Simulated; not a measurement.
**Run report: Mg2Ge, geometry relaxation (part 2 of 2)**

The same run, continued: Mg2Ge (3 atoms in the cell); DFT with PBE, PAW plane waves, no spin polarisation; cutoff 420 eV, 8×8×8 k-mesh, cold smearing of 0.0105 eV. The structure is a generated one, with these elements put on the sites of a known structure type; it need not be a known phase.

Geometry of the input (Å; fractional positions):
```
0.0000  3.2780  3.2780
3.2780  0.0000  3.2780
3.2780  3.2780  0.0000
Mg 0.2500  0.2500  0.2500
Mg 0.7500  0.7500  0.7500
Ge 0.0000  0.0000  0.0000
```

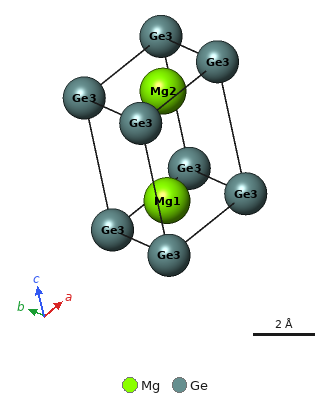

Figure 1. The geometry at step 1 of the log (spheres-only view of the cell of the calculation, seen slightly off an axis; atoms are numbered from 1 in the order of the input).

Output, continued:
```
relax step   1: F+E_penalty+E_count = -8143.37334848 eV  Δ(F+E_penalty+E_count) = +0.000e0 eV  max|allowed force component| = 2.467e-17 eV/Å  Δτ_max = 0.0000 Å  P = -2.728 GPa  Ω = 70.445 Å³  (5 SCF iters, dr2 threshold 1.00e-7 eV, accepted)
Crystal: 3 atoms, lattice volume = 65.847 Å³
Basis set: ecut = 420 eV, 1243 PW (Γ), exchange–correlation on 64×64×64 points (8 copies of the dense FFT grid, shifted against one another)
Initial density: handed on by an earlier stage of this run
Initial wavefunctions: those handed on with the density
iter 1 solved again at ethr=8.74e-6 eV; its pass at ethr=3.10e-3 eV (dr2=2.97e-3 eV) is discarded
SCF iter   1: F=—  HF=-8143.412316 eV  |F-HF|=—  |Δ(HF+E_count)|=         —  Δρ=1.82e-3  dr2=2.98e-3  ethr=8.74e-6  ⟨swp⟩=2.0  Hψ=3646  notcnv=0
preconditioner: auto → none  [insulator: Δε(μ)=0.166 eV  Ē_g=7.358 eV  σ=0.011 eV  W_gap=1.00  n_scr=14 (ndim 8)  ℏωp=12.9 eV  f_vac=0.021  D(μ)=0.00/eV (n_scr^D=0)  ε∞_Penn≈4.1]
SCF iter   2: F=—  HF=-8143.411763 eV  |F-HF|=—  |Δ(HF+E_count)|=   5.53e-4  S|Δr|=    0.00e0  Δρ=8.77e-4  dr2=5.83e-4  ethr=8.74e-6  ⟨swp⟩=3.0  Hψ=986  notcnv=0
SCF iter   3: F=—  HF=-8143.411737 eV  |F-HF|=—  |Δ(HF+E_count)|=   2.62e-5  S|Δr|=    0.00e0  Δρ=1.39e-4  dr2=1.32e-5  ethr=1.71e-6  ⟨swp⟩=2.0  Hψ=837  notcnv=0
SCF iter   4: F=—  HF=-8143.411727 eV  |F-HF|=—  |Δ(HF+E_count)|=   9.68e-6  S|Δr|=    0.00e0  Δρ=6.40e-5  dr2=2.06e-6  ethr=3.88e-8  ⟨swp⟩=2.0  Hψ=870  notcnv=0
SCF iter   5: F=-8143.411727 eV  HF=-8143.411727 eV  |F-HF|=2.68e-8  |Δ(HF+E_count)|=   1.10e-7  S|Δr|=    0.00e0  Δρ=1.49e-5  dr2=7.35e-8  ethr=8.82e-10  ⟨swp⟩=6.2  Hψ=3847  notcnv=0
the search or the solves at the SCF's close seem to have found levels that the self-consistency loop had missed (the run counts 1). By its estimate they hold under 1e-12 electrons; where the run keeps them, the occupations were computed again with them
SCF 2 converged in 5 iterations: F = -8143.411727 eV  dr2 = 7.35e-8
relax step   2: F+E_penalty+E_count = -8143.41172740 eV  Δ(F+E_penalty+E_count) = -3.838e-2 eV  max|allowed force component| = 1.018e-16 eV/Å  Δτ_max = 0.0000 Å  P = +0.251 GPa  Ω = 65.847 Å³  energy of the carried Pulay correction = +2.750e-4 eV  (5 SCF iters, dr2 threshold 3.00e-7 eV, accepted)
Crystal: 3 atoms, lattice volume = 66.211 Å³
Basis set: ecut = 420 eV, 1291 PW (Γ), exchange–correlation on 64×64×64 points (8 copies of the dense FFT grid, shifted against one another)
iter 1 solved again at ethr=6.86e-8 eV; its pass at ethr=3.10e-3 eV (dr2=2.33e-5 eV) is discarded
SCF iter   1: F=—  HF=-8143.411969 eV  |F-HF|=—  |Δ(HF+E_count)|=         —  Δρ=1.52e-4  dr2=2.16e-5  ethr=6.86e-8  ⟨swp⟩=2.7  Hψ=3248  notcnv=0
preconditioner: auto → none  [insulator: Δε(μ)=0.163 eV  Ē_g=7.331 eV  σ=0.011 eV  W_gap=1.00  n_scr=14 (ndim 8)  ℏωp=12.9 eV  f_vac=0.029  D(μ)=0.00/eV (n_scr^D=0)  ε∞_Penn≈4.1]
SCF iter   2: F=—  HF=-8143.411959 eV  |F-HF|=—  |Δ(HF+E_count)|=   9.36e-6  S|Δr|=    0.00e0  Δρ=7.09e-5  dr2=4.16e-6  ethr=6.36e-8  ⟨swp⟩=2.0  Hψ=861  notcnv=0
SCF iter   3: F=-8143.411959 eV  HF=-8143.411959 eV  |F-HF|=1.48e-7  |Δ(HF+E_count)|=   4.46e-7  S|Δr|=    0.00e0  Δρ=1.16e-5  dr2=8.93e-8  ethr=4.63e-10  ⟨swp⟩=6.5  Hψ=3709  notcnv=0
SCF 3 converged in 3 iterations: F = -8143.411959 eV  dr2 = 8.93e-8
relax step   3: F+E_penalty+E_count = -8143.41195886 eV  Δ(F+E_penalty+E_count) = -2.315e-4 eV  max|allowed force component| = 8.635e-17 eV/Å  Δτ_max = 0.0000 Å  P = -0.026 GPa  Ω = 66.211 Å³  energy of the carried Pulay correction = +2.526e-4 eV  (3 SCF iters, dr2 threshold 1.58e-7 eV, accepted)
Initial wavefunctions: pseudopotential atomic-orbital guess (no wavefunctions were taken with the density)
iter 1 solved again at ethr=4.10e-8 eV; its pass at ethr=3.10e-3 eV (dr2=1.40e-5 eV) is discarded
SCF iter   1: F=—  HF=-8143.411701 eV  |F-HF|=—  |Δ(HF+E_count)|=         —  Δρ=2.59e-5  dr2=9.61e-8  ethr=4.10e-8  ⟨swp⟩=3.2  Hψ=4302  notcnv=0
preconditioner: auto → none  [insulator: Δε(μ)=0.164 eV  Ē_g=7.331 eV  σ=0.011 eV  W_gap=1.00  n_scr=14 (ndim 8)  ℏωp=12.9 eV  f_vac=0.028  D(μ)=-0.00/eV (n_scr^D=0)  ε∞_Penn≈4.1]
SCF iter   2: F=—  HF=-8143.411695 eV  |F-HF|=—  |Δ(HF+E_count)|=   5.69e-6  S|Δr|=    0.00e0  Δρ=2.10e-5  dr2=1.34e-7  ethr=2.83e-10  ⟨swp⟩=3.0  Hψ=1141  notcnv=0
SCF iter   3: F=—  HF=-8143.411695 eV  |F-HF|=—  |Δ(HF+E_count)|=   7.38e-8  S|Δr|=    0.00e0  Δρ=8.00e-6  dr2=1.31e-8  ethr=2.83e-10  ⟨swp⟩=2.0  Hψ=870  notcnv=0
SCF iter   4: F=—  HF=-8143.411695 eV  |F-HF|=—  |Δ(HF+E_count)|=   2.41e-8  S|Δr|=    0.00e0  Δρ=1.39e-6  dr2=5.80e-10  ethr=3.85e-11  ⟨swp⟩=2.0  Hψ=870  notcnv=0
SCF iter   5: F=-8143.411695 eV  HF=-8143.411695 eV  |F-HF|=1.82e-12  |Δ(HF+E_count)|=  5.97e-10  S|Δr|=    0.00e0  Δρ=1.87e-7  dr2=1.47e-11  ethr=1.00e-12  ⟨swp⟩=4.1  Hψ=2722  notcnv=0
SCF 4 converged in 5 iterations: F = -8143.411695 eV  dr2 = 1.47e-11
relax step   4: F+E_penalty+E_count = -8143.41169542 eV  Δ(F+E_penalty+E_count) = +2.634e-4 eV  max|allowed force component| = 7.093e-17 eV/Å  Δτ_max = 0.0000 Å  P = -0.024 GPa  Ω = 66.211 Å³  stress off target by 2.41e-2 GPa  SCF on the basis re-selected at this cell (its energy is not comparable with the rows above)  (5 SCF iters)
basis re-selected at this cell: Δ(F+E_penalty+E_count) = +2.634e-4 eV, ΔP = +0.002 GPa vs the last step (what re-selecting the basis moved, of the pressure what is left beyond the Pulay correction that the steps carried, after the strain that the cell walked since its last selection, with what the two solves' SCF thresholds leave and, on support functions, any second-order correction that the steps lacked; it is no measure of the basis error at this ecutwfc). This SCF's stress stands 2.41e-2 GPa from its target on what of the cell is left free (relax.cell.stress_tol is 5.00e-2 GPa) and its largest allowed force component is 7.09e-17 eV/Å (relax.f_tol is 3.00e-2 eV/Å): within both
SCF converged after 5 iterations
Stability not checked: this state was not tested for a lower state beside it, because cold or Methfessel-Paxton smearing, or corrected tetrahedra, fill the levels in a way that the test cannot read (fill_not_monotonic; see scf.lower_state_search)
Free energy (F): -8143.411695 eV
Harris-Foulkes:  -8143.411695 eV  (|F-HF|=1.82e-12)
Internal energy: -8143.411695 eV  (E = F + TS)
E sigma→0 (E₀):  -8143.411695 eV
Fermi energy:    6.824387 eV
Step filling:    the computed levels leave a gap of 0.1639 eV = 15.6 smearing widths at the electron count; against every level under it full and every level over it empty, smearing changes F+E_penalty+E_count by +6.43e-32 meV and its σ→0 estimate by -8.19e-29 meV
--- Per-component energies (eV) ---
  E_band       = -858.171776
  E_kinetic    = 262.846253
  E_local      = -5766.232907  (includes V_loc(G=0)·N_el)
  E_nonlocal   = 609.208232
  E_hartree    = 2272.673039
  E_xc         = -133.572149
  E_vxc        = -139.515204  (∫ρ·V_xc dr)
  E_paw        = -2604.966418  (= ΣΔE_a)
  E_vpaw       = -369.824468  (= ΣTr[D̂ρ^β])
  E_aug_tail   = 0.000274  (compensation charges beyond the density's cutoff)
  E_ewald      = -2783.368019
  E_smearing   = 0.000000  (= −TS)
  E_closure    = 0.000000  (closes the sum)
  Σ components = -8143.411695   (vs F -8143.411695, Δ=0.00e0)
--- Forces (eV/Å), atoms counted from 1 ---
  atom   1  Mg     0.00000000     0.00000000     0.00000000
  atom   2  Mg    -0.00000000    -0.00000000    -0.00000000
  atom   3  Ge    -0.00000000     0.00000000    -0.00000000
  max |Σ_I F_I| component: 3.70e-17 eV/Å
--- Stress (GPa, compression-positive) ---
       -0.024107       0.000000      -0.000000
       -0.000000      -0.024107      -0.000000
       -0.000000      -0.000000      -0.024107
  P = ⅓ Tr σ = -0.0241 GPa (-0.241 kbar)
--- Band table (eV; the first three rows and the last of 29) ---
  k-point 0: bands = ["-69.3886", "-69.3860", "-36.1476", "-36.1476", "-36.1476", "-36.1348", "-36.1348", "-36.1348", "-16.9310", "-16.9310", "-16.9310", "-16.9144", "-16.9144", "-2.9326", "6.7351", "6.7351", "6.7351", "7.6809", "9.5230", "9.5230", "9.5230"]
  k-point 1: bands = ["-69.3885", "-69.3861", "-36.1471", "-36.1471", "-36.1471", "-36.1354", "-36.1353", "-36.1353", "-16.9310", "-16.9308", "-16.9308", "-16.9144", "-16.9144", "-2.8052", "5.3906", "6.5799", "6.5799", "8.3072", "9.7959", "9.7959", "9.9645"]
  k-point 2: bands = ["-69.3883", "-69.3864", "-36.1458", "-36.1457", "-36.1457", "-36.1369", "-36.1367", "-36.1367", "-16.9310", "-16.9305", "-16.9305", "-16.9143", "-16.9143", "-2.4498", "3.7607", "6.2959", "6.2959", "8.0698", "9.9589", "9.9589", "11.4284"]
  k-point 28: bands = ["-69.3873", "-69.3873", "-36.1501", "-36.1499", "-36.1413", "-36.1413", "-36.1330", "-36.1328", "-16.9306", "-16.9306", "-16.9290", "-16.9146", "-16.9138", "-1.2499", "3.1005", "3.1005", "4.0799", "9.5002", "10.4110", "10.4526", "10.4526"]
--- Relaxed structure (3 steps of the walk, 3 accepted, 1 SCFs on fresh bases) ---
  F+E_penalty+E_count = -8143.41169542 eV   max|allowed force component| = 7.093e-17 eV/Å   (the final SCF, on the basis selected at the relaxed cell)
  cell:  # Å, volume = 66.2114 Å³
    - [2.8024546180925743e-34, 3.210955169187181, 3.210955169187181]
    - [3.210955169187181, 5.859677837829928e-34, 3.210955169187181]
    - [3.210955169187181, 3.210955169187181, 2.292917414803016e-34]
  atoms:
    - { symbol: Mg, position: [0.24999999999999997, 0.24999999999999997, 0.24999999999999997] }
    - { symbol: Mg, position: [0.75, 0.75, 0.75] }
    - { symbol: Ge, position: [-2.797415739609102e-34, 4.74821158354799e-35, 3.3115078208353505e-34] }
--- Löwdin populations: 3 sites ---
  site symbol       q [e]
     0     Mg      8.6829
     1     Mg      8.6829
     2     Ge     16.3215
  spilling = 0.009198 (of n_electrons = 34.000000)
--- Bader charges: 3 sites ---
  site symbol  charge [e]  shift [e]
     0     Mg      1.4669     0.0001
     1     Mg      1.4669     0.0001
     2     Ge     -2.9338     0.0002
  estimated error of the sums over rays = 2.1e-4 e
```

Trajectory as extended XYZ (Å, eV, eV/Å), 4 frames, from step=1 to step=4:
```
3
Lattice="0.0000 3.2780 3.2780 3.2780 0.0000 3.2780 3.2780 3.2780 0.0000" Properties=species:S:1:pos:R:3:forces:R:3 step=1 energy=-8143.37335 pressure_GPa=-2.73
Mg    1.6390    1.6390    1.6390    0.0000   0.0000   0.0000
Mg    4.9170    4.9170    4.9170    0.0000   0.0000   0.0000
Ge    0.0000    0.0000    0.0000    0.0000   0.0000   0.0000
3
Lattice="0.0000 3.2051 3.2051 3.2051 0.0000 3.2051 3.2051 3.2051 0.0000" Properties=species:S:1:pos:R:3:forces:R:3 step=2 energy=-8143.41173 pressure_GPa=0.25
Mg    1.6025    1.6025    1.6025    0.0000   0.0000   0.0000
Mg    4.8076    4.8076    4.8076    0.0000   0.0000   0.0000
Ge    0.0000    0.0000    0.0000    0.0000   0.0000   0.0000
3
Lattice="0.0000 3.2110 3.2110 3.2110 0.0000 3.2110 3.2110 3.2110 0.0000" Properties=species:S:1:pos:R:3:forces:R:3 step=3 energy=-8143.41196 pressure_GPa=-0.03
Mg    1.6055    1.6055    1.6055    0.0000   0.0000   0.0000
Mg    4.8164    4.8164    4.8164    0.0000   0.0000   0.0000
Ge    0.0000    0.0000    0.0000    0.0000   0.0000   0.0000
3
Lattice="0.0000 3.2110 3.2110 3.2110 0.0000 3.2110 3.2110 3.2110 0.0000" Properties=species:S:1:pos:R:3:forces:R:3 step=4 energy=-8143.41169 pressure_GPa=-0.02
Mg    1.6055    1.6055    1.6055    0.0000   0.0000   0.0000
Mg    4.8164    4.8164    4.8164    0.0000   0.0000   0.0000
Ge    0.0000    0.0000    0.0000    0.0000   0.0000   0.0000
```

Key numbers:

```json
{"quantity": "outcome", "value": "converged"}
{"quantity": "space group (tolerance 0.01 Å)", "value": "Fm-3m (225)"}
{"quantity": "electrons treated", "value": "34"}
{"quantity": "free energy", "value": "−8143.4117 eV"}
{"quantity": "Fermi energy", "value": "6.824 eV"}
{"quantity": "gap on the k-point mesh", "value": "0.16 eV"}
{"quantity": "pressure", "value": "−0.02 GPa"}
{"quantity": "final volume", "value": "66.21 Å³"}
{"quantity": "largest force (length of the vector) at the end", "value": "under 0.001 eV/Å"}
{"quantity": "final cell", "value": "a = 4.541 Å, b = 4.541 Å, c = 4.541 Å, α = 60.00°, β = 60.00°, γ = 60.00°"}
{"quantity": "hardware", "value": "2 threads of Intel Xeon (Sapphire Rapids), 192 GiB of memory available, shared host"}
{"quantity": "wall time", "value": "19 s (CPU time 37 s)"}
{"quantity": "peak memory", "value": "0.43 GiB"}
```
